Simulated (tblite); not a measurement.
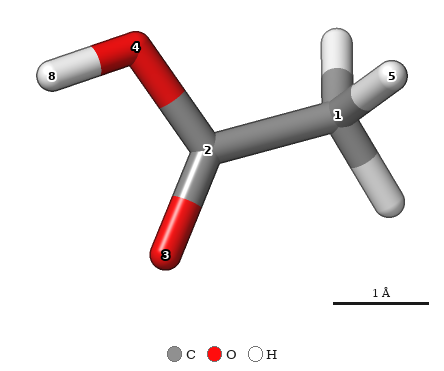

Fig. 1: The input geometry (stick view, seen at a tilt; atoms are numbered from 1 in the order of the input).

**C$_{2}$H$_{4}$O$_{2}$ (charge −1): geometry relaxation (part 1 of 2)**

System: C$_{2}$H$_{4}$O$_{2}$, charge −1, multiplicity 2.
Method: GFN2-xTB geometry optimisation, gas phase (tblite 0.8.0).

**The program's output**
```
step      E/eV     max force
  0    -395.51389    8.922
  1    -395.88632    6.597
  2    -396.21909    1.880
  3    -396.25193    0.603
  4    -396.26036    0.484
  5    -396.28884    0.713
  6    -396.29909    0.735
  7    -396.32143    0.556
  8    -396.33342    0.412
  9    -396.34391    0.359
 10    -396.35567    0.276
 11    -396.36322    0.308
 12    -396.37164    0.278
 13    -396.37826    0.227
 14    -396.38270    0.169
 15    -396.38475    0.138
 16    -396.38618    0.119
 17    -396.38778    0.126
 18    -396.38968    0.140
 19    -396.39147    0.130
 20    -396.39302    0.139
 21    -396.39464    0.158
 22    -396.39710    0.159
 23    -396.39997    0.166
 24    -396.40207    0.120
 25    -396.40314    0.094
 26    -396.40334    0.106
 27    -396.40356    0.095
 28    -396.40376    0.044
 29    -396.40389    0.020
 30    -396.40393    0.018
 31    -396.40395    0.019
 32    -396.40397    0.015
 33    -396.40400    0.015
 34    -396.40402    0.015
 35    -396.40404    0.014
 36    -396.40405    0.015
 37    -396.40408    0.019
 38    -396.40413    0.022
 39    -396.40419    0.021
 40    -396.40422    0.017
 41    -396.40425    0.015
 42    -396.40426    0.015
 43    -396.40430    0.018
 44    -396.40434    0.025
 45    -396.40440    0.032
 46    -396.40447    0.034
 47    -396.40458    0.025
 48    -396.40469    0.023
 49    -396.40476    0.020
 50    -396.40480    0.014
 51    -396.40481    0.014
 52    -396.40483    0.011
 53    -396.40485    0.010
 54    -396.40487    0.009
```

**Trajectory as extended XYZ (Å, eV, eV/Å), 55 frames, from step=0 to step=54**
```
8
Properties=species:S:1:pos:R:3:forces:R:3 step=0 energy=-395.51389
C    -0.8905   -0.2017   -0.2561   -0.7450   0.5970   0.1670
C     0.4079    0.3925    0.1140   -3.8520  -3.9420  -2.2320
O     0.6500    1.5327    0.3974    1.4790   8.5430   2.1070
O     1.3782   -0.5376    0.1730    4.1700  -3.7680   0.3500
H    -1.2980   -0.7960    0.6008   -0.4870  -0.3610  -0.1360
H    -1.6227    0.6100   -0.4855    0.4270  -0.5720   0.1490
H    -0.7998   -0.8664   -1.1207   -0.1690  -0.3380  -0.1730
H     2.2057   -0.0984    0.4801   -0.8250  -0.1580  -0.2320
8
Properties=species:S:1:pos:R:3:forces:R:3 step=1 energy=-395.88632
C    -0.9011   -0.1932   -0.2538   -1.8770  -0.9690  -0.3160
C     0.3529    0.3361    0.0821    3.4270   5.4690   1.3640
O     0.6711    1.6547    0.4275   -0.9630  -3.2770  -0.8440
O     1.4377   -0.5914    0.1780   -0.0500  -1.2680  -0.2080
H    -1.3050   -0.8011    0.5988   -0.4930  -0.2250  -0.2230
H    -1.6166    0.6018   -0.4833    0.0630  -0.1530   0.0420
H    -0.8022   -0.8713   -1.1231   -0.3290  -0.1320   0.0140
H     2.1939   -0.1007    0.4768    0.2230   0.5570   0.1710
8
Properties=species:S:1:pos:R:3:forces:R:3 step=2 energy=-396.21909
C    -0.9212   -0.2019   -0.2566    0.1220  -0.2200   0.2360
C     0.3807    0.3843    0.0920    0.8430   1.6780   0.0990
O     0.6640    1.6364    0.4226   -0.2950  -1.0750  -0.2050
O     1.4443   -0.6106    0.1765    0.0510  -0.3030   0.0320
H    -1.3107   -0.8040    0.5964   -0.3440  -0.1300  -0.2270
H    -1.6153    0.5993   -0.4826   -0.1970  -0.0090  -0.0370
H    -0.8058   -0.8732   -1.1233   -0.2420  -0.0490   0.0640
H     2.1948   -0.0954    0.4781    0.0610   0.1080   0.0390
8
Properties=species:S:1:pos:R:3:forces:R:3 step=3 energy=-396.25193
C    -0.9169   -0.2046   -0.2516    0.1290   0.1450   0.1100
C     0.3903    0.4074    0.0908    0.1610  -0.3140  -0.4890
O     0.6604    1.6248    0.4210    0.0910   0.4730   0.2530
O     1.4478   -0.6170    0.1776    0.0290   0.0080   0.1010
H    -1.3170   -0.8064    0.5922   -0.2640  -0.1320  -0.1240
H    -1.6189    0.5990   -0.4833   -0.0630  -0.1570   0.0160
H    -0.8102   -0.8741   -1.1222   -0.1610  -0.0110   0.1100
H     2.1952   -0.0941    0.4785    0.0780  -0.0120   0.0220
8
Properties=species:S:1:pos:R:3:forces:R:3 step=4 energy=-396.26036
C    -0.9158   -0.2033   -0.2499    0.1190   0.0870   0.0790
C     0.3947    0.4077    0.0850    0.1480  -0.0810  -0.4540
O     0.6608    1.6287    0.4238    0.0490   0.1920   0.2010
O     1.4485   -0.6181    0.1789    0.0530   0.0580   0.1240
H    -1.3212   -0.8085    0.5901   -0.2210  -0.1030  -0.0990
H    -1.6200    0.5968   -0.4831   -0.0590  -0.1200   0.0190
H    -0.8128   -0.8744   -1.1206   -0.1460   0.0030   0.1150
H     2.1963   -0.0939    0.4789    0.0570  -0.0360   0.0150
8
Properties=species:S:1:pos:R:3:forces:R:3 step=5 energy=-396.28884
C    -0.9064   -0.1970   -0.2392   -0.0770  -0.1530  -0.1040
C     0.4230    0.4192    0.0423   -0.0490   0.4900  -0.3480
O     0.6626    1.6425    0.4422   -0.0490  -0.7100   0.0430
O     1.4557   -0.6217    0.1904   -0.0410   0.2130   0.1520
H    -1.3489   -0.8213    0.5768    0.0830   0.0930   0.0590
H    -1.6277    0.5834   -0.4816    0.0100   0.0450   0.0450
H    -0.8307   -0.8755   -1.1090   -0.0120   0.0530   0.0910
H     2.2031   -0.0946    0.4812    0.1340  -0.0310   0.0630
8
Properties=species:S:1:pos:R:3:forces:R:3 step=6 energy=-396.29909
C    -0.9040   -0.1963   -0.2367   -0.1710  -0.1660  -0.1310
C     0.4310    0.4260    0.0224   -0.0790   0.4540  -0.3110
O     0.6632    1.6407    0.4497   -0.0640  -0.7310   0.0370
O     1.4568   -0.6201    0.1961   -0.0300   0.2230   0.1470
H    -1.3571   -0.8244    0.5730    0.1820   0.1470   0.1160
H    -1.6301    0.5792   -0.4805    0.0270   0.0840   0.0450
H    -0.8369   -0.8752   -1.1040    0.0300   0.0270   0.0310
H     2.2078   -0.0949    0.4830    0.1050  -0.0380   0.0660
8
Properties=species:S:1:pos:R:3:forces:R:3 step=7 energy=-396.32143
C    -0.9023   -0.1973   -0.2334   -0.3320  -0.1010  -0.1590
C     0.4483    0.4478   -0.0438   -0.0190   0.1610   0.0550
O     0.6645    1.6223    0.4735   -0.1380  -0.4710  -0.0190
O     1.4579   -0.6086    0.2159   -0.0170   0.0890   0.0010
H    -1.3734   -0.8282    0.5666    0.4210   0.2650   0.2480
H    -1.6360    0.5701   -0.4761    0.0060   0.1810   0.0150
H    -0.8526   -0.8743   -1.0901    0.0890  -0.1220  -0.2160
H     2.2242   -0.0969    0.4904   -0.0100  -0.0020   0.0760
8
Properties=species:S:1:pos:R:3:forces:R:3 step=8 energy=-396.33342
C    -0.9073   -0.1998   -0.2379   -0.1920   0.0010  -0.0680
C     0.4400    0.4454   -0.0363    0.0080  -0.1600  -0.2380
O     0.6630    1.6132    0.4700   -0.1070   0.0460   0.2050
O     1.4551   -0.6050    0.2140    0.0460  -0.0590   0.0220
H    -1.3622   -0.8220    0.5725    0.3010   0.1780   0.2170
H    -1.6342    0.5752   -0.4760   -0.0270   0.1240  -0.0020
H    -0.8476   -0.8750   -1.0943    0.0290  -0.1370  -0.1960
H     2.2238   -0.0969    0.4911   -0.0580   0.0070   0.0590
8
Properties=species:S:1:pos:R:3:forces:R:3 step=9 energy=-396.34391
C    -0.9143   -0.2022   -0.2424   -0.0020   0.0480  -0.0610
C     0.4370    0.4455   -0.0486    0.0950  -0.2100  -0.2170
O     0.6599    1.6023    0.4761   -0.1430   0.2340   0.2310
O     1.4539   -0.6010    0.2170    0.0410  -0.1960  -0.0260
H    -1.3506   -0.8143    0.5803    0.2340   0.1290   0.1810
H    -1.6345    0.5798   -0.4751   -0.0660   0.0760  -0.0260
H    -0.8464   -0.8779   -1.0986   -0.0540  -0.1180  -0.1370
H     2.2256   -0.0972    0.4944   -0.1040   0.0370   0.0550
8
Properties=species:S:1:pos:R:3:forces:R:3 step=10 energy=-396.35567
C    -0.9229   -0.2047   -0.2498    0.2230   0.0870  -0.0690
C     0.4363    0.4442   -0.0672    0.1820  -0.0550  -0.0520
O     0.6520    1.5910    0.4878   -0.1940   0.1530   0.1240
O     1.4534   -0.6008    0.2198    0.0330  -0.2230  -0.0760
H    -1.3308   -0.8017    0.5940    0.1620   0.0930   0.0740
H    -1.6365    0.5874   -0.4746   -0.0630  -0.0360  -0.0430
H    -0.8464   -0.8839   -1.1066   -0.1690  -0.0460   0.0020
H     2.2255   -0.0965    0.4997   -0.1750   0.0280   0.0400
8
Properties=species:S:1:pos:R:3:forces:R:3 step=11 energy=-396.36322
C    -0.9252   -0.2049   -0.2562    0.2920   0.0860  -0.0440
C     0.4394    0.4434   -0.0790    0.1630   0.0640   0.0580
O     0.6429    1.5853    0.4971   -0.1790   0.0080   0.0250
O     1.4541   -0.6048    0.2200    0.0000  -0.1450  -0.1020
H    -1.3140   -0.7912    0.6045    0.1310   0.0910  -0.0350
H    -1.6388    0.5918   -0.4751   -0.0170  -0.1210  -0.0430
H    -0.8494   -0.8890   -1.1123   -0.2170   0.0110   0.0970
H     2.2217   -0.0957    0.5040   -0.1730   0.0050   0.0430
8
Properties=species:S:1:pos:R:3:forces:R:3 step=12 energy=-396.37164
C    -0.9223   -0.2031   -0.2636    0.2440   0.0540   0.0030
C     0.4460    0.4432   -0.0901    0.0640   0.1420   0.1170
O     0.6295    1.5800    0.5077   -0.0980  -0.1280  -0.0530
O     1.4550   -0.6121    0.2180   -0.0320   0.0050  -0.1100
H    -1.2928   -0.7777    0.6150    0.1090   0.0910  -0.1450
H    -1.6414    0.5940   -0.4765    0.0560  -0.1840  -0.0360
H    -0.8571   -0.8946   -1.1169   -0.2160   0.0570   0.1660
H     2.2138   -0.0948    0.5095   -0.1280  -0.0350   0.0580
8
Properties=species:S:1:pos:R:3:forces:R:3 step=13 energy=-396.37826
C    -0.9153   -0.2003   -0.2685    0.1040   0.0080   0.0220
C     0.4528    0.4444   -0.0974   -0.0400   0.1320   0.0970
O     0.6178    1.5760    0.5155    0.0050  -0.1470  -0.0610
O     1.4554   -0.6179    0.2143   -0.0470   0.1100  -0.1060
H    -1.2755   -0.7662    0.6197    0.0920   0.0700  -0.1590
H    -1.6424    0.5917   -0.4783    0.0990  -0.1660  -0.0280
H    -0.8675   -0.8979   -1.1171   -0.1570   0.0520   0.1550
H     2.2054   -0.0948    0.5149   -0.0560  -0.0580   0.0810
8
Properties=species:S:1:pos:R:3:forces:R:3 step=14 energy=-396.38270
C    -0.9081   -0.1978   -0.2712   -0.0350  -0.0260   0.0160
C     0.4570    0.4466   -0.1020   -0.0870   0.0680   0.0270
O     0.6103    1.5724    0.5206    0.0800  -0.0560  -0.0130
O     1.4546   -0.6200    0.2099   -0.0350   0.1320  -0.1000
H    -1.2626   -0.7575    0.6196    0.0660   0.0220  -0.0840
H    -1.6414    0.5865   -0.4802    0.0860  -0.0830  -0.0250
H    -0.8780   -0.8993   -1.1139   -0.0770   0.0030   0.0810
H     2.1987   -0.0959    0.5203    0.0010  -0.0600   0.0990
8
Properties=species:S:1:pos:R:3:forces:R:3 step=15 energy=-396.38475
C    -0.9051   -0.1970   -0.2724   -0.0730  -0.0270   0.0090
C     0.4577    0.4486   -0.1053   -0.0650   0.0260  -0.0100
O     0.6080    1.5696    0.5236    0.0940   0.0300   0.0200
O     1.4535   -0.6185    0.2062   -0.0100   0.0920  -0.1020
H    -1.2550   -0.7528    0.6184    0.0360  -0.0210  -0.0020
H    -1.6396    0.5826   -0.4815    0.0350  -0.0040  -0.0280
H    -0.8847   -0.9000   -1.1109   -0.0280  -0.0460   0.0100
H     2.1958   -0.0974    0.5250    0.0120  -0.0490   0.1030
8
Properties=species:S:1:pos:R:3:forces:R:3 step=16 energy=-396.38618
C    -0.9044   -0.1971   -0.2735   -0.0570  -0.0190   0.0070
C     0.4566    0.4503   -0.1073   -0.0200   0.0110  -0.0400
O     0.6080    1.5679    0.5260    0.0790   0.0810   0.0370
O     1.4524   -0.6158    0.2015    0.0180   0.0430  -0.0990
H    -1.2484   -0.7497    0.6182   -0.0020  -0.0550   0.0560
H    -1.6378    0.5804   -0.4830   -0.0200   0.0480  -0.0290
H    -0.8896   -0.9016   -1.1090    0.0030  -0.0710  -0.0280
H     2.1938   -0.0994    0.5302    0.0000  -0.0380   0.0970
8
Properties=species:S:1:pos:R:3:forces:R:3 step=17 energy=-396.38778
C    -0.9048   -0.1977   -0.2746   -0.0180   0.0020  -0.0040
C     0.4555    0.4534   -0.1115    0.0330   0.0180  -0.0240
O     0.6092    1.5666    0.5296    0.0410   0.0810   0.0160
O     1.4518   -0.6118    0.1944    0.0480  -0.0090  -0.1020
H    -1.2411   -0.7472    0.6192   -0.0370  -0.0710   0.0970
H    -1.6364    0.5789   -0.4852   -0.0720   0.0780  -0.0230
H    -0.8952   -0.9048   -1.1073    0.0330  -0.0730  -0.0440
H     2.1917   -0.1025    0.5382   -0.0280  -0.0260   0.0830
8
Properties=species:S:1:pos:R:3:forces:R:3 step=18 energy=-396.38968
C    -0.9057   -0.1984   -0.2757    0.0230   0.0170   0.0010
C     0.4537    0.4573   -0.1132    0.0770   0.0150  -0.0580
O     0.6122    1.5675    0.5327   -0.0040   0.0580   0.0050
O     1.4520   -0.6072    0.1824    0.0810  -0.0420  -0.0830
H    -1.2329   -0.7459    0.6219   -0.0770  -0.0640   0.0980
H    -1.6356    0.5784   -0.4886   -0.1040   0.0720  -0.0020
H    -0.9008   -0.9099   -1.1061    0.0660  -0.0370  -0.0220
H     2.1877   -0.1069    0.5495   -0.0620  -0.0190   0.0610
8
Properties=species:S:1:pos:R:3:forces:R:3 step=19 energy=-396.39147
C    -0.9064   -0.1988   -0.2762    0.0470   0.0390  -0.0040
C     0.4546    0.4633   -0.1196    0.0810   0.0180   0.0130
O     0.6156    1.5687    0.5371   -0.0500  -0.0340  -0.0620
O     1.4541   -0.6025    0.1696    0.0840  -0.0470  -0.0870
H    -1.2276   -0.7463    0.6253   -0.0730  -0.0140   0.0630
H    -1.6368    0.5783   -0.4918   -0.0970   0.0330   0.0260
H    -0.9064   -0.9157   -1.1041    0.0950   0.0130   0.0080
H     2.1836   -0.1120    0.5628   -0.0870  -0.0070   0.0430
8
Properties=species:S:1:pos:R:3:forces:R:3 step=20 energy=-396.39302
C    -0.9066   -0.1984   -0.2759    0.0370   0.0300   0.0200
C     0.4550    0.4666   -0.1187    0.0450  -0.0210  -0.0560
O     0.6189    1.5720    0.5368   -0.0560  -0.0650  -0.0450
O     1.4575   -0.6000    0.1563    0.0660  -0.0240  -0.0600
H    -1.2261   -0.7483    0.6283   -0.0680   0.0380   0.0020
H    -1.6390    0.5790   -0.4941   -0.0570  -0.0250   0.0520
H    -0.9072   -0.9197   -1.1029    0.1090   0.0700   0.0510
H     2.1781   -0.1162    0.5731   -0.0760  -0.0030   0.0370
8
Properties=species:S:1:pos:R:3:forces:R:3 step=21 energy=-396.39464
C    -0.9060   -0.1974   -0.2751    0.0110   0.0200   0.0270
C     0.4576    0.4698   -0.1228   -0.0140  -0.0420  -0.0290
O     0.6205    1.5729    0.5371   -0.0450  -0.1040  -0.0600
O     1.4618   -0.5981    0.1450    0.0300   0.0030  -0.0610
H    -1.2272   -0.7495    0.6308   -0.0320   0.0900  -0.0450
H    -1.6424    0.5788   -0.4947   -0.0040  -0.0690   0.0670
H    -0.9065   -0.9218   -1.1003    0.1090   0.0950   0.0640
H     2.1729   -0.1198    0.5830   -0.0550   0.0060   0.0390
8
Properties=species:S:1:pos:R:3:forces:R:3 step=22 energy=-396.39710
C    -0.9048   -0.1953   -0.2738   -0.0290  -0.0080   0.0430
C     0.4606    0.4728   -0.1283   -0.0880  -0.0700  -0.0420
O     0.6216    1.5726    0.5363   -0.0070  -0.1010  -0.0370
O     1.4688   -0.5956    0.1252    0.0300   0.0690  -0.0180
H    -1.2277   -0.7484    0.6346    0.0050   0.1320  -0.0880
H    -1.6477    0.5775   -0.4945    0.0610  -0.1050   0.0730
H    -0.9030   -0.9234   -1.0958    0.0930   0.1020   0.0580
H     2.1629   -0.1252    0.5994   -0.0660  -0.0200   0.0110
8
Properties=species:S:1:pos:R:3:forces:R:3 step=23 energy=-396.39997
C    -0.9038   -0.1930   -0.2719   -0.0480  -0.0400   0.0480
C     0.4628    0.4747   -0.1370   -0.1250  -0.0650  -0.0310
O     0.6220    1.5693    0.5349    0.0370  -0.0630  -0.0060
O     1.4783   -0.5911    0.1007    0.0120   0.1110   0.0190
H    -1.2276   -0.7439    0.6388    0.0340   0.1350  -0.0900
H    -1.6535    0.5745   -0.4926    0.1080  -0.1060   0.0580
H    -0.8962   -0.9234   -1.0895    0.0520   0.0670   0.0220
H     2.1487   -0.1322    0.6198   -0.0710  -0.0380  -0.0200
8
Properties=species:S:1:pos:R:3:forces:R:3 step=24 energy=-396.40207
C    -0.9036   -0.1921   -0.2708   -0.0280  -0.0510   0.0330
C     0.4623    0.4747   -0.1438   -0.0850  -0.0230  -0.0160
O     0.6217    1.5648    0.5342    0.0520  -0.0110   0.0190
O     1.4848   -0.5862    0.0836   -0.0150   0.0860   0.0220
H    -1.2248   -0.7372    0.6414    0.0260   0.0840  -0.0420
H    -1.6560    0.5711   -0.4904    0.0960  -0.0660   0.0300
H    -0.8906   -0.9226   -1.0853    0.0130   0.0120  -0.0180
H     2.1367   -0.1377    0.6340   -0.0590  -0.0310  -0.0280
8
Properties=species:S:1:pos:R:3:forces:R:3 step=25 energy=-396.40314
C    -0.9035   -0.1926   -0.2708    0.0080  -0.0380   0.0070
C     0.4606    0.4753   -0.1488   -0.0110   0.0210   0.0010
O     0.6219    1.5614    0.5358    0.0340   0.0120   0.0190
O     1.4874   -0.5814    0.0721    0.0000   0.0540   0.0300
H    -1.2187   -0.7305    0.6437   -0.0050   0.0220   0.0150
H    -1.6553    0.5682   -0.4897    0.0470  -0.0190   0.0100
H    -0.8897   -0.9234   -1.0833    0.0010  -0.0210  -0.0330
H     2.1279   -0.1420    0.6440   -0.0740  -0.0320  -0.0480
8
Properties=species:S:1:pos:R:3:forces:R:3 step=26 energy=-396.40334
C    -0.9034   -0.1937   -0.2708    0.0270  -0.0200  -0.0070
C     0.4593    0.4751   -0.1489    0.0280   0.0380   0.0020
O     0.6224    1.5607    0.5363    0.0150   0.0250   0.0190
O     1.4871   -0.5796    0.0722   -0.0770  -0.0450  -0.0580
H    -1.2172   -0.7283    0.6440   -0.0200  -0.0130   0.0400
H    -1.6535    0.5673   -0.4892    0.0140   0.0060  -0.0020
H    -0.8894   -0.9236   -1.0840    0.0000  -0.0300  -0.0270
H     2.1254   -0.1429    0.6433    0.0140   0.0380   0.0330
8
Properties=species:S:1:pos:R:3:forces:R:3 step=27 energy=-396.40356
C    -0.9026   -0.1946   -0.2713    0.0350   0.0000  -0.0140
C     0.4590    0.4782   -0.1527    0.0540   0.0390   0.0040
O     0.6238    1.5599    0.5390   -0.0090   0.0040   0.0030
O     1.4885   -0.5754    0.0604    0.0230   0.0130   0.0320
H    -1.2112   -0.7243    0.6472   -0.0340  -0.0280   0.0430
H    -1.6528    0.5653   -0.4901   -0.0120   0.0170  -0.0030
H    -0.8915   -0.9269   -1.0828    0.0130  -0.0190  -0.0090
H     2.1175   -0.1472    0.6534   -0.0710  -0.0260  -0.0580
8
Properties=species:S:1:pos:R:3:forces:R:3 step=28 energy=-396.40376
C    -0.9023   -0.1945   -0.2711    0.0200  -0.0020  -0.0050
C     0.4598    0.4781   -0.1517    0.0240   0.0230   0.0000
O     0.6239    1.5608    0.5384   -0.0010   0.0030   0.0060
O     1.4881   -0.5763    0.0626   -0.0060   0.0020   0.0050
H    -1.2136   -0.7260    0.6469   -0.0180  -0.0110   0.0230
H    -1.6530    0.5658   -0.4900    0.0040   0.0050  -0.0010
H    -0.8908   -0.9266   -1.0832    0.0130  -0.0120  -0.0040
H     2.1185   -0.1464    0.6510   -0.0360  -0.0070  -0.0250
8
Properties=species:S:1:pos:R:3:forces:R:3 step=29 energy=-396.40389
C    -0.9015   -0.1947   -0.2708    0.0040   0.0010   0.0020
C     0.4607    0.4792   -0.1522   -0.0010   0.0060  -0.0040
O     0.6247    1.5614    0.5385    0.0010   0.0000   0.0080
O     1.4884   -0.5756    0.0602   -0.0180  -0.0040  -0.0070
H    -1.2147   -0.7261    0.6479   -0.0010   0.0000   0.0020
H    -1.6529    0.5653   -0.4898    0.0100  -0.0010  -0.0030
H    -0.8898   -0.9272   -1.0829    0.0140  -0.0040   0.0080
H     2.1157   -0.1474    0.6520   -0.0090   0.0020  -0.0060
8
Properties=species:S:1:pos:R:3:forces:R:3 step=30 energy=-396.40393
C    -0.9009   -0.1949   -0.2706   -0.0020   0.0040   0.0040
C     0.4609    0.4800   -0.1530   -0.0080   0.0010  -0.0040
O     0.6252    1.5614    0.5389    0.0000  -0.0010   0.0070
O     1.4886   -0.5746    0.0574   -0.0160  -0.0060  -0.0070
H    -1.2145   -0.7254    0.6489    0.0050   0.0000  -0.0050
H    -1.6526    0.5647   -0.4897    0.0060   0.0010  -0.0060
H    -0.8891   -0.9278   -1.0825    0.0130  -0.0020   0.0130
H     2.1130   -0.1485    0.6536    0.0010   0.0020  -0.0030
```

The GFN2-xTB geometry optimisation behind this (8 atoms in its input) took 0.23 s (wall time) on one thread of Arm Neoverse N1. The host was shared with other jobs, which can slow a run.
